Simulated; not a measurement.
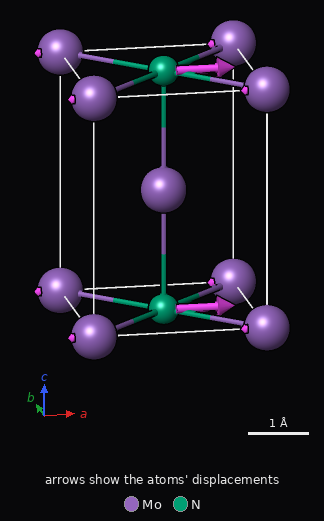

One vibrational mode of crystalline Mo2N (a generated structure) at the zone centre. The pink arrows are the displacements of the atoms (eigenvector over the root of the mass), of arbitrary overall length and sign. Style: ball-and-stick. Shown: the cell of the calculation, slightly off an axis.

The calculation used DFT PBE, scalar-relativistic, plane waves, PAW. (plane-wave cutoff 420 eV; k-point mesh 16 × 16 × 12; occupations fermi dirac; smearing width 0.15 eV; no spin polarisation)

The frequencies depend somewhat on the k-mesh and the smearing.

> What mode is this, and where does it lie in the spectrum?

This is the E_u mode (doubly degenerate; one member of the set is drawn) at 457 cm⁻¹, optical level 3 of 4, counted from below, infrared-active by symmetry. The Mo (1d) atoms hardly move; the N sublattice moves against the Mo (1a) sublattice, along a; the kinetic energy is shared as N 88 %, Mo 12 %. The crystal is a metal, so free carriers screen the infrared response.

The PBE phonon run behind this took 4 min (wall time) on one thread of Arm Neoverse V2, with a peak memory of 1.5 GiB. The command was `dft run input.yaml --threads 1 --pin off --max-ram 3072MiB --backend cpu --events-out ev --progress --plain --runs-dir out`. The host was shared with other jobs. The program was a development build.
